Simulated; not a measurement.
# Geometry relaxation, with input and output: Al$_{2}$GaN$_{3}$ (part 2 of 2)

Continued. System: Al$_{2}$GaN$_{3}$ (P1, 6 atoms in the cell). Method: DFT, PBEsol, plane waves, PAW, no spin polarisation; cutoff 420 eV, 6×6×6 k-mesh, Fermi–Dirac smearing of 0.05 eV. The structure was built on a prototype by a generator; it need not be a known phase.

Geometry of the input (Å; fractional positions):
```
4.4963  -2.0878  -0.6224
4.4848  2.0590  -0.6125
-0.4667  0.0083  2.8941
Al 0.6699  0.6818  0.6705
Al 0.3310  0.3273  0.3322
Ga 0.0008  -0.0036  -0.0030
N  0.8270  0.8307  0.3318
N  0.4977  0.4999  0.0025
N  0.1765  0.1685  0.6849
```

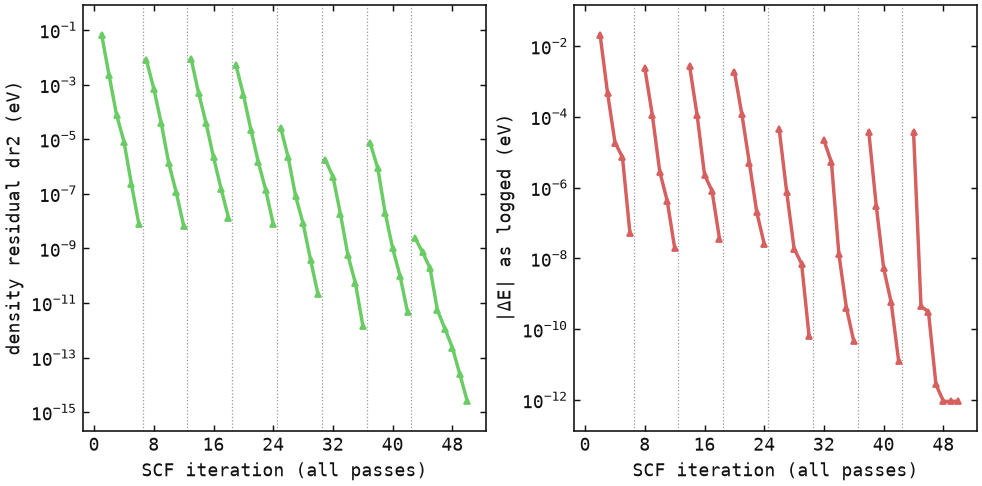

Figure 1. Convergence of the self-consistent field: density residual dr2 and size of the energy change against the SCF iteration. The dotted lines part the SCF passes of the relaxation: geometry steps, rejected trials and re-solves on a re-selected basis. The 8 passes take 6 to 8 iterations each, 50 in all.

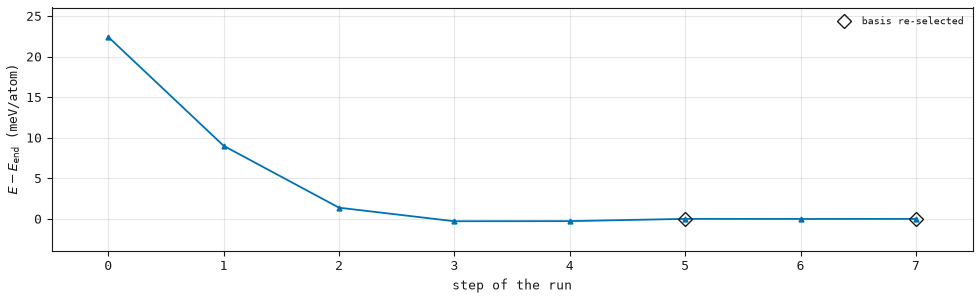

Figure 2. Progress of the relaxation, step by step (the first geometry is step 0 here and step 1 in the log).

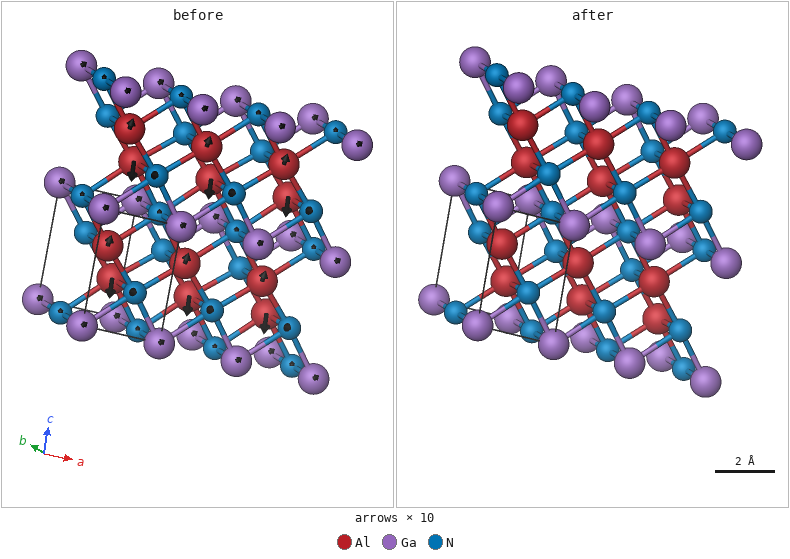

Figure 3. Before (left) and after (right) the relaxation, at one scale (ball-and-stick view of the reduced cell, repeated 3 × 1 × 2, seen slightly off an axis). The black arrows give the displacements (without the part carried along by the change of the cell), magnified 10 times. Over 5 geometry steps the energy falls by 22.4 meV per atom. The largest force component goes from 1.6 to 0.0007 eV/Å. The pressure goes from −2.09 to 0.00 GPa. 1 further SCF at an unchanged geometry re-selected the plane-wave basis for the new cell. Al1 moves most relative to the cell: 0.080 Å. By element the largest moves are Al 0.080 Å, N 0.034 Å, Ga 0.023 Å. Cell: a 2.931 → 2.905 Å (−0.9 %), b 4.147 → 4.106 Å (−1.0 %), c 4.973 → 5.032 Å (+1.2 %), α 114.3° → 114.1°, β 105.3° → 106.8°, γ 90.3° → 90.0°. Volume −1.4 %. Distances before and after: Al1–N4 1.928 → 2.019 Å, Al1–N5 2.139 → 2.056 Å, Ga3–N6 2.167 → 2.089 Å, Al1–N6 2.115 → 2.054 Å. Among the angles that change: N4–Al1–N5 174.9° → 179.0°, Al1–N4–Al1 95.6° → 92.0°, N4–Al1–N4 95.6° → 92.0°. The space group (tolerance 0.01 Å) goes from P1 (No. 1) to Immm (No. 71). The energy change given includes the shifts at the re-selections in mid-walk, which come without any move. A last SCF at the same geometry on a re-selected plane-wave basis shifts the energy by +0.0 meV per atom. (Atoms are counted from 1 in the order of the input.)

```
basis re-selected at this cell: Δ(F+E_penalty+E_count) = +6.120e-5 eV, ΔP = -0.001 GPa vs the last step (what re-selecting the basis moved, of the pressure what is left beyond the Pulay correction that the steps carried, after the strain that the cell walked since its last selection, with what the two solves' SCF thresholds leave and, on support functions, any second-order correction that the steps lacked; it is no measure of the basis error at this ecutwfc). This SCF's stress stands 1.10e-2 GPa from its target on what of the cell is left free (relax.cell.stress_tol is 5.00e-2 GPa) and its largest allowed force component is 7.00e-4 eV/Å (relax.f_tol is 1.00e-2 eV/Å): within both
SCF converged after 8 iterations
Free energy (F): -5933.340165 eV
Harris-Foulkes:  -5933.340165 eV  (|F-HF|=9.09e-13)
Internal energy: -5933.340165 eV  (E = F + TS)
E sigma→0 (E₀):  -5933.340165 eV
Fermi energy:    13.216552 eV
--- Per-component energies (eV) ---
  E_band       = 112.513737
  E_kinetic    = 572.083365
  E_local      = -2446.462422  (includes V_loc(G=0)·N_el)
  E_nonlocal   = 587.533123
  E_hartree    = 1121.108858
  E_xc         = -331.907378
  E_vxc        = -352.956624  (∫ρ·V_xc dr)
  E_paw        = -3234.635264  (= ΣΔE_a)
  E_vpaw       = -489.901538  (= ΣTr[D̂ρ^β])
  E_aug_tail   = 0.000117  (compensation charges beyond the density's cutoff)
  E_ewald      = -2202.046116
  E_core_change = 0.985552  (= ΣΔE_core)
  E_smearing   = -0.000000  (= −TS)
  E_closure    = -0.000000  (closes the sum)
  Σ components = -5933.340165   (vs F -5933.340165, Δ=0.00e0)
--- Forces (eV/Å), atoms counted from 1 ---
  atom   1  Al     0.00055371     0.00002724     0.00008911
  atom   2  Al    -0.00044072     0.00007096    -0.00012841
  atom   3  Ga     0.00009464     0.00004284    -0.00010264
  atom   4  N     -0.00070028    -0.00003411    -0.00009053
  atom   5  N     -0.00005109    -0.00003852     0.00007390
  atom   6  N      0.00054383    -0.00006841     0.00015894
  max |Σ_I F_I| component: 3.73e-7 eV/Å
--- Stress (GPa, compression-positive) ---
        0.001350       0.000548      -0.004649
        0.000548      -0.010993      -0.000671
       -0.004624      -0.000671       0.000304
  P = ⅓ Tr σ = -0.0031 GPa (-0.031 kbar)
--- Band table (eV; the first three rows and the last of 112) ---
  k-point 0: bands = ["-5.6158", "-3.2650", "-2.1746", "-2.0420", "-2.0375", "-1.9289", "-1.5248", "-0.1810", "5.5377", "5.6607", "5.9083", "6.2135", "9.8331", "10.2188", "11.6693", "11.6718", "11.6776", "15.8210", "17.6115", "17.7980", "21.5975", "22.0371", "22.7752"]
  k-point 1: bands = ["-5.2067", "-3.1751", "-2.5252", "-2.1021", "-2.0227", "-1.9727", "-0.9817", "-0.1224", "5.5134", "5.9461", "6.1551", "6.9176", "8.2687", "9.1249", "10.0918", "11.1542", "11.5548", "16.8712", "18.6217", "19.4601", "21.3073", "21.6093", "21.7495"]
  k-point 2: bands = ["-4.1333", "-3.0584", "-2.8155", "-2.0573", "-1.9938", "-1.9695", "-0.4049", "-0.3177", "5.0419", "5.7433", "6.6450", "7.5133", "8.1607", "8.2121", "8.5884", "9.7788", "11.0544", "15.9160", "18.7118", "19.1707", "19.7780", "20.8951", "21.3879"]
  k-point 111: bands = ["-3.4460", "-3.1152", "-2.3607", "-2.0980", "-1.9800", "-1.9667", "-1.0402", "-0.1272", "4.4873", "5.7828", "5.9728", "7.7338", "8.3161", "8.9382", "8.9496", "9.6947", "10.0011", "14.5428", "17.8483", "18.6131", "19.4561", "20.5270", "20.7444"]
--- Relaxed structure (6 steps of the walk, 6 accepted, 2 SCFs on fresh bases) ---
  F+E_penalty+E_count = -5933.34016488 eV   max|allowed force component| = 7.003e-4 eV/Å   (the final SCF, on the basis selected at the relaxed cell)
  cell:  # Å, volume = 51.9841 Å³
    - [4.545372132334329, -2.0530616920265445, -0.666526615463767]
    - [4.545367035841397, 2.0530534428572293, -0.6665209418627892]
    - [-0.5086877382656337, 3.443094254778137e-6, 2.8598803149924183]
  atoms:
    - { symbol: Al, position: [0.6673489356212734, 0.6676389398813165, 0.6700225388005858] }
    - { symbol: Al, position: [0.33362762785943245, 0.3339162023528726, 0.3362976056060544] }
    - { symbol: Ga, position: [0.00048790254787914886, 0.0007775161930474438, 0.0031654463550559427] }
    - { symbol: N, position: [0.8282319499471309, 0.8285255947729581, 0.3309023338763132] }
    - { symbol: N, position: [0.5004875519420338, 0.5007805459659139, 0.0031569428540936806] }
    - { symbol: N, position: [0.1727422947822511, 0.1730367189338924, 0.6754165615078975] }
```

**File rho_z.tsv**
```
# z_ang	rho[e/angstrom^3]
# format = dft-planar-average/11
# lattice	4.545372132	-2.053061692	-0.666526615
# lattice	4.545367036	2.053053443	-0.666520942
# lattice	-0.508687738	0.000003443	2.859880315
# sites	6
# site	13	5.727181034	0.000592196	1.026383107
# site	13	2.863162953	0.000590865	0.516837067
# site	31	0.004141571	0.000594599	0.008209367
# site	7	7.362249391	0.000597176	-0.157927227
# site	7	4.549527659	0.000597415	-0.658340517
# site	7	1.228117288	0.000605369	1.701140595
0.000000	1.349078e0
0.145238	1.213145e0
0.290477	9.059715e-1
0.435715	6.611295e-1
0.580954	5.454150e-1
0.726192	5.056298e-1
0.871430	4.892055e-1
1.016669	4.765061e-1
1.161907	4.619045e-1
1.307146	4.450334e-1
1.452384	4.357655e-1
1.597623	4.431480e-1
1.742861	4.597987e-1
1.888099	4.748441e-1
2.033338	4.875550e-1
2.178576	5.029428e-1
2.323815	5.375945e-1
2.469053	6.399173e-1
2.614291	8.681757e-1
2.759530	1.178169e0
```

**File v_z.tsv**
```
# z_ang	v_es[eV]	v_tot[eV]
# format = dft-planar-average/11
# xc	pbesol
# density_cutoff_ev	1680
# datasets	Al=:simpson_from_first_knot:soft:shift=-732380	Ga=:simpson_from_first_knot:soft:shift=-1252651	N=:simpson_from_first_knot:soft:shift=-194789
# lattice	4.545372132	-2.053061692	-0.666526615
# lattice	4.545367036	2.053053443	-0.666520942
# lattice	-0.508687738	0.000003443	2.859880315
# sites	6
# site	13	5.727181034	0.000592196	1.026383107
# site	13	2.863162953	0.000590865	0.516837067
# site	31	0.004141571	0.000594599	0.008209367
# site	7	7.362249391	0.000597176	-0.157927227
# site	7	4.549527659	0.000597415	-0.658340517
# site	7	1.228117288	0.000605369	1.701140595
0.000000	4.351022e0	-8.236370e0
0.145238	4.393621e0	-8.177288e0
0.290477	4.470234e0	-8.034525e0
0.435715	4.590320e0	-7.874922e0
0.580954	4.798276e0	-7.613377e0
0.726192	5.033222e0	-7.265332e0
0.871430	5.207941e0	-6.977869e0
1.016669	5.325158e0	-6.765969e0
1.161907	5.408819e0	-6.584148e0
1.307146	5.424180e0	-6.486048e0
1.452384	5.409179e0	-6.493097e0
1.597623	5.422167e0	-6.483923e0
1.742861	5.414916e0	-6.564416e0
1.888099	5.338283e0	-6.741718e0
2.033338	5.224890e0	-6.947691e0
2.178576	5.059988e0	-7.223696e0
2.323815	4.828540e0	-7.570699e0
2.469053	4.612226e0	-7.849831e0
2.614291	4.481120e0	-8.015560e0
2.759530	4.403102e0	-8.161697e0
```

**Trajectory as extended XYZ (Å, eV, eV/Å), 8 frames, from step=1 to step=8**
```
6
Lattice="4.4963 -2.0878 -0.6224 4.4848 2.0590 -0.6125 -0.4667 0.0083 2.8941" Properties=species:S:1:pos:R:3:forces:R:3 step=1 energy=-5933.20562 pressure_GPa=-2.09
Al    5.7568    0.0108    1.1061   -1.5848  -0.3172   0.1800
Al    2.8014   -0.0143    0.5550    0.8552   0.1417   0.0946
Ga   -0.0110   -0.0091   -0.0070    0.3644   0.1480   0.1217
N     7.2893   -0.0135   -0.0633   -0.0154  -0.1271  -0.2132
N     4.4787   -0.0099   -0.6088    0.2138  -0.1069  -0.0007
N     1.2295   -0.0158    1.7692    0.1668   0.2615  -0.1824
6
Lattice="4.5384 -2.0547 -0.5928 4.5472 2.0769 -0.6047 -0.4663 -0.0091 2.8487" Properties=species:S:1:pos:R:3:forces:R:3 step=2 energy=-5933.28614 pressure_GPa=-0.91
Al    5.7891    0.0281    1.0989   -0.7729  -0.2494   0.1795
Al    2.8614   -0.0024    0.5556    0.3205   0.1140   0.0539
Ga   -0.0020   -0.0054   -0.0049    0.1524   0.1090   0.0966
N     7.3616    0.0194   -0.0494    0.2467  -0.0807  -0.1270
N     4.5348    0.0149   -0.5891    0.1930  -0.0883  -0.0120
N     1.2622   -0.0138    1.7420   -0.1398   0.1953  -0.1909
6
Lattice="4.5263 -2.0554 -0.6323 4.5269 2.0569 -0.6339 -0.4851 -0.0011 2.8604" Properties=species:S:1:pos:R:3:forces:R:3 step=3 energy=-5933.33189 pressure_GPa=0.22
Al    5.7223    0.0100    1.0639   -0.0758  -0.1297   0.1116
Al    2.8620   -0.0023    0.5383   -0.0704   0.0499   0.0222
Ga    0.0052   -0.0021   -0.0032   -0.0011   0.0571   0.0819
N     7.3302    0.0001   -0.1068    0.1972   0.0159   0.0137
N     4.5262    0.0027   -0.6212    0.0729  -0.0439  -0.0254
N     1.2421   -0.0032    1.7336   -0.1229   0.0506  -0.2040
6
Lattice="4.5437 -2.0537 -0.6673 4.5438 2.0537 -0.6672 -0.5091 0.0001 2.8588" Properties=species:S:1:pos:R:3:forces:R:3 step=4 energy=-5933.34190 pressure_GPa=0.18
Al    5.7252    0.0009    1.0246   -0.0105  -0.0034   0.0000
Al    2.8616    0.0005    0.5159    0.0086   0.0015   0.0026
Ga    0.0041    0.0005    0.0080    0.0008   0.0018   0.0013
N     7.3594    0.0006   -0.1592   -0.0005   0.0006  -0.0030
N     4.5479    0.0006   -0.6590    0.0003  -0.0006  -0.0002
N     1.2272    0.0006    1.7002    0.0013   0.0001  -0.0009
6
Lattice="4.5439 -2.0539 -0.6650 4.5438 2.0535 -0.6649 -0.5074 0.0001 2.8604" Properties=species:S:1:pos:R:3:forces:R:3 step=5 energy=-5933.34182 pressure_GPa=-0.02
Al    5.7260    0.0004    1.0288    0.0004   0.0000   0.0019
Al    2.8626    0.0005    0.5181   -0.0005  -0.0001  -0.0014
Ga    0.0042    0.0006    0.0081    0.0000   0.0000   0.0003
N     7.3600    0.0003   -0.1554    0.0027   0.0000   0.0008
N     4.5480    0.0004   -0.6567    0.0000   0.0003  -0.0004
N     1.2285    0.0006    1.7023   -0.0026  -0.0001  -0.0013
6
Lattice="4.5439 -2.0539 -0.6650 4.5438 2.0535 -0.6649 -0.5074 0.0001 2.8604" Properties=species:S:1:pos:R:3:forces:R:3 step=6 energy=-5933.34014 pressure_GPa=-0.08
Al    5.7260    0.0004    1.0288    0.0004   0.0000   0.0018
Al    2.8626    0.0005    0.5181   -0.0005  -0.0001  -0.0013
Ga    0.0042    0.0006    0.0081    0.0000   0.0000   0.0003
N     7.3600    0.0003   -0.1554    0.0025  -0.0001   0.0012
N     4.5480    0.0004   -0.6567    0.0000   0.0003  -0.0004
N     1.2285    0.0006    1.7023   -0.0023  -0.0001  -0.0016
6
Lattice="4.5454 -2.0531 -0.6665 4.5454 2.0531 -0.6665 -0.5087 0.0000 2.8599" Properties=species:S:1:pos:R:3:forces:R:3 step=7 energy=-5933.34023 pressure_GPa=-0.00
Al    5.7272    0.0006    1.0264    0.0006   0.0000   0.0001
Al    2.8632    0.0006    0.5168   -0.0005   0.0001  -0.0001
Ga    0.0041    0.0006    0.0082    0.0001   0.0000  -0.0001
N     7.3622    0.0006   -0.1579   -0.0007   0.0000  -0.0001
N     4.5495    0.0006   -0.6583   -0.0001   0.0000   0.0001
N     1.2281    0.0006    1.7011    0.0005  -0.0001   0.0002
6
Lattice="4.5454 -2.0531 -0.6665 4.5454 2.0531 -0.6665 -0.5087 0.0000 2.8599" Properties=species:S:1:pos:R:3:forces:R:3 step=8 energy=-5933.34016 pressure_GPa=-0.00
Al    5.7272    0.0006    1.0264    0.0006   0.0000   0.0001
Al    2.8632    0.0006    0.5168   -0.0004   0.0001  -0.0001
Ga    0.0041    0.0006    0.0082    0.0001   0.0000  -0.0001
N     7.3622    0.0006   -0.1579   -0.0007   0.0000  -0.0001
N     4.5495    0.0006   -0.6583   -0.0001   0.0000   0.0001
N     1.2281    0.0006    1.7011    0.0005  -0.0001   0.0002
```

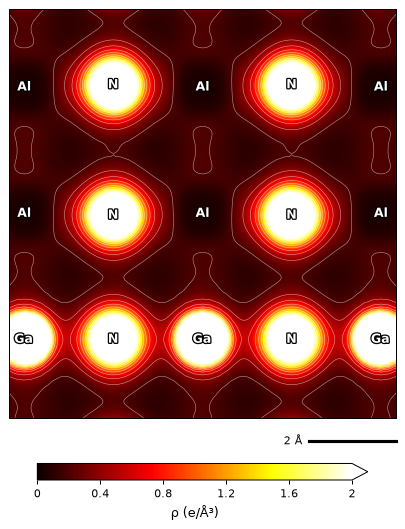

Figure 4. Valence charge density (pseudo) on the (100) plane of the conventional cell. Atoms in the plane: Al, Ga and N. Ga–N (2.05 Å): ρ is about 0.58 e/Å³ halfway. Away from the nuclei the density in this plane falls to 0.11 e/Å³ at its lowest. Core electrons are frozen (PAW), so the fields are smoothed inside the atomic spheres.

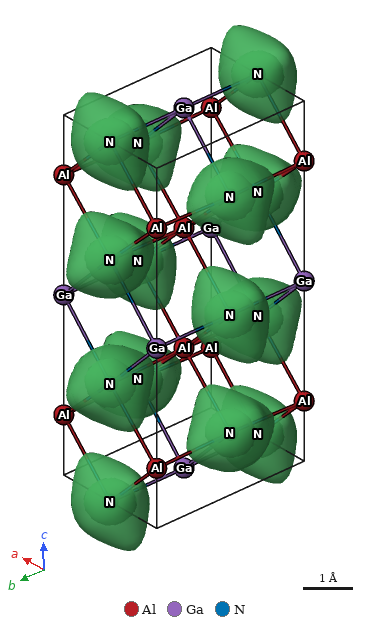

Figure 5. Isosurface of the ELF at 0.75 (green), seen at an oblique angle. Core shells and regions of very low density are left out. Sticks mark near contacts. The outline is the cell set on symmetry axes. Profiles from the grid: Al–N (2.02 Å): the ELF is about 0.80 at the midpoint. Ga–N (2.05 Å): the ELF is about 0.35 at the midpoint.

The PBEsol relaxation behind this (6 atoms in its input) took 52 s on 2 threads of Arm Neoverse V2, with a peak memory of 0.46 GiB. The command was `dft run input.yaml --threads 2 --pin off --max-ram 2211MiB --backend cpu --events-out ev --progress --plain --runs-dir out`. The host was shared with other jobs. The program was a development build.
